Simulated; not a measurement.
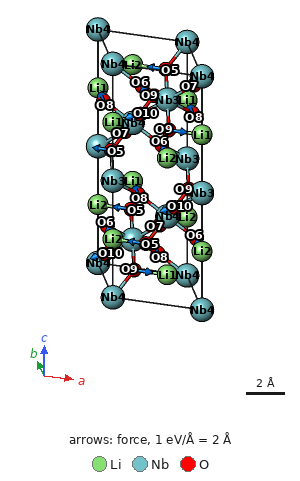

Starting geometry of crystalline LiNbO3 (a generated structure, set up in R-3c) with the computed forces as blue arrows. The picture is a ball-and-stick view of the conventional cell (3 times the calculation's cell), seen from a free direction. Lengths and directions refer to the drawn axes.

Level of theory: DFT, PBE, plane-wave PAW, default files, scalar-relativistic. (plane-wave cutoff 420 eV; k-point mesh 7 × 7 × 7; occupations fermi dirac; smearing width 0.02 eV; no spin polarisation; atoms relaxed in a fixed cell; force threshold 0.02 eV/Å; at most 60 steps)

Is this structure relaxed? If not, where do the atoms go?

Answer. It isn't relaxed: the largest force vector, on O atoms, is 0.55 eV/Å. The atoms end up moving mostly along the starting forces (cosine between the two patterns 1.00). The largest moves, 0.045 Å, are those of O5, O6, O7, O8, O9 and O10. O9 goes along +a. Li and Nb stay in place. The cell stays as it was. Near-neighbour distances that change, for instance: Li1–O10 1.870 → 1.825 Å, Nb3–O10 1.935 → 1.950 Å. Among the angles between lasting bonds that change: Nb3–O5–Nb4 140.9° → 138.5°. The space group stays R-3c (No. 167). The energy falls by 74.2 meV per cell of the calculation in 2 accepted moves (3 points after the start). Largest force component: 0.55 eV/Å at the start, 0.015 eV/Å at the end. 1 step only repeated the SCF at the same geometry. The run took 12 s on 4 threads of Arm Neoverse V1, on a shared host, peak memory 0.55 GiB.
